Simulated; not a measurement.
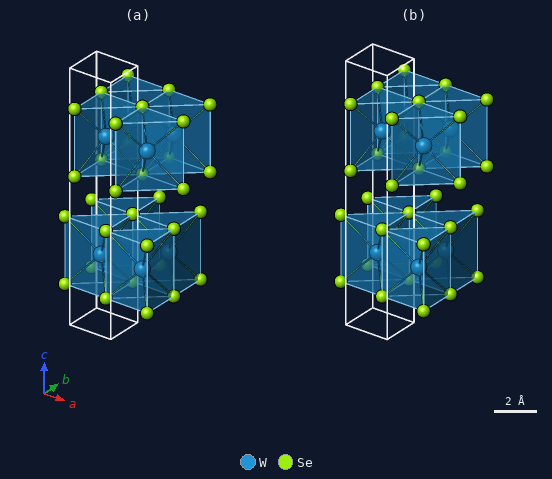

The structure of crystalline WSe₂ (built on the 2H (MoS2) bulk type) before (left) and after (right) a relaxation, at one scale.

Style: polyhedral. Shown: the cell of the calculation, repeated 2 × 2 × 1 with one cell outlined, slightly off an axis.

The calculation used DFT, r2SCAN+rVV10, plane waves, PAW.

The input:
```yaml
crystal:
  lattice:
    - [3.2787362194, 0.0, 0.0]
    - [-1.6393681097, 2.8394688583, 0.0]
    - [0.0, 0.0, 12.7914882998]
  atoms:
    - { symbol: W, position: [0.3333333333, 0.6666666667, 0.25] }
    - { symbol: W, position: [0.6666666667, 0.3333333333, 0.75] }
    - { symbol: Se, position: [0.6666666667, 0.3333333333, 0.3816771379] }
    - { symbol: Se, position: [0.6666666667, 0.3333333333, 0.1183228621] }
    - { symbol: Se, position: [0.3333333333, 0.6666666667, 0.8816771379] }
    - { symbol: Se, position: [0.3333333333, 0.6666666667, 0.6183228621] }
kpoints:
  mp_grid: { grid: [12, 12, 2] }
hamiltonian:
  xc: r2scan
  dispersion: rvv10
scf:
  occupations: { method: fermi_dirac, width: 0.02 }
relax:
  f_tol: 0.005
  cell: {}
```

Launched with:
```bash
dft run input.yaml --threads 2 --pin off --max-ram 20275MiB --backend cpu --events-out ev --progress --plain --runs-dir out
```

Question: What changed between the two?

Answer: The largest moves relative to the cell, 0.066 Å, are those of Se3, Se4, Se5 and Se6. Se3 goes along −c. W stays in place. Cell: a = b 3.279 → 3.300 Å (+0.6 %), c 12.791 → 13.149 Å (+2.8 %). Volume +4.1 %. The space group stays P6_3/mmc (No. 194). Over 3 accepted moves (5 points after the start) the energy falls by 6.5 meV per atom. Largest force component: 0.31 eV/Å at the start, 0.0014 eV/Å at the end. Pressure: 0.61 GPa at the start and 0.02 GPa at the end. The line search rejected the trial step at point 1 of the run, counted from 0. The SCF was repeated once at an unchanged geometry on a basis and grid sized afresh for the cell, which shifted the energy by 0.2 meV per atom at most. The run took 81 s on 2 threads of AMD EPYC 7R13 Processor (Zen 3), on a shared host, peak memory 1.1 GiB.
